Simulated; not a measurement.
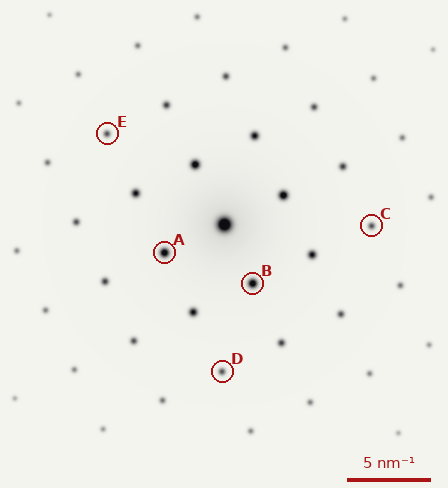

Simulated selected-area electron diffraction pattern (100 kV, kinematic approximation, thin crystal, B = 1 Å² for all atoms). The zone axis points towards the electron source and the pattern is seen from the source side.

Rh, space group Pm-3m (No. 221), a = 2.51 Å. Structure: the geometry relaxed with DFT, r2SCAN, plane waves (500 eV) with PAW, scalar-relativistic; the starting structure was generated, so it need not be a known form of this composition.

Spot A is indexed -1 0 0 and spot B 0 -1 0.

Question: Give hkl for C, D, E.

Answer: C = −2A + B = 2 -1 0 (d = 1.124 Å). D = A + 2B = -1 -2 0 (d = 1.124 Å). E = A − 2B = -1 2 0 (d = 1.124 Å).

Question: Give [uvw].

Answer: The cross product of A and B is parallel to [001]; every spot obeys hu + kv + lw = 0.

Question: What are the spacings of A and B and the angle between them?

Answer: d(A) = 2.512 Å, d(B) = 2.512 Å, and the angle is 90.0°.

Run time: a run of the r2SCAN relaxation behind this needed 40 s of wall time on 2 threads of Arm Neoverse N1, with a peak memory of 0.32 GiB. The host was shared, and the program was a development build.
